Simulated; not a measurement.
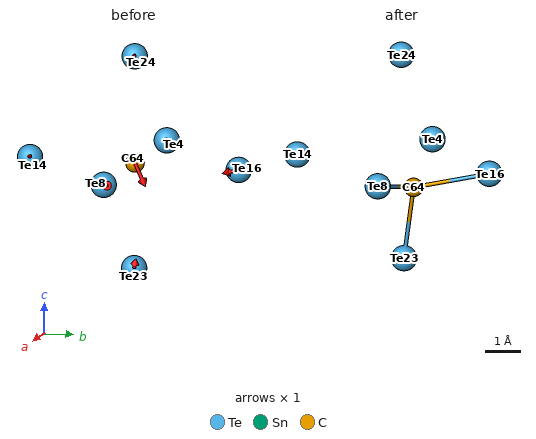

The structure of a defect cell of composition Te₃₂Sn₃₁C before (left) and after (right) a relaxation, at one scale. The red arrows give the displacements, at their true length.

A ball-and-stick model of the atoms within 4.2 Å of the atom that moves most (axes of the cell of the calculation (origin shifted)), seen slightly off an axis.

These are results of an electronic-structure code, DFT, PBEsol, PAW, plane waves, not measurements. (plane-wave cutoff 420 eV; k-point mesh 1 × 1 × 1; mesh shifted by (0.25, 0.25, 0.25); no spin polarisation; atoms relaxed in a fixed cell; force threshold 0.03 eV/Å; at most 80 steps)

**What changed between the two?**

After 13 geometry steps the energy has fallen by 2.255 eV per cell of the calculation. Largest force component: 0.61 eV/Å at the start, 0.02 eV/Å at the end. The atom that moves furthest is C64 (0.87 Å along [2 2 −3]). Largest moves by element: C 0.87 Å, Te 0.56 Å, Sn 0.24 Å. The cell doesn't change. Among the contacts that change: Te8–C64 3.149 → 2.252 Å, Te16–C64 3.130 → 2.252 Å, Te23–C64 3.116 → 2.285 Å. New near contacts form, among them: Te16–C64 (3.13 → 2.25 Å), Te23–C64 (3.12 → 2.28 Å), Te8–C64 (3.15 → 2.25 Å).

Timing: the PBEsol relaxation behind this (64 atoms in its input) took 14 s (wall time) on one NVIDIA GB200 GPU, with 8 threads of Arm Neoverse V2. The command was `dft run in.yaml --threads 8 --pin off --max-ram 118750MiB --runs-dir r --events-out ev --progress --plain --backend cuda --devices 0, --max-vram 170GiB`. The host was shared with other jobs. The program was a development build.
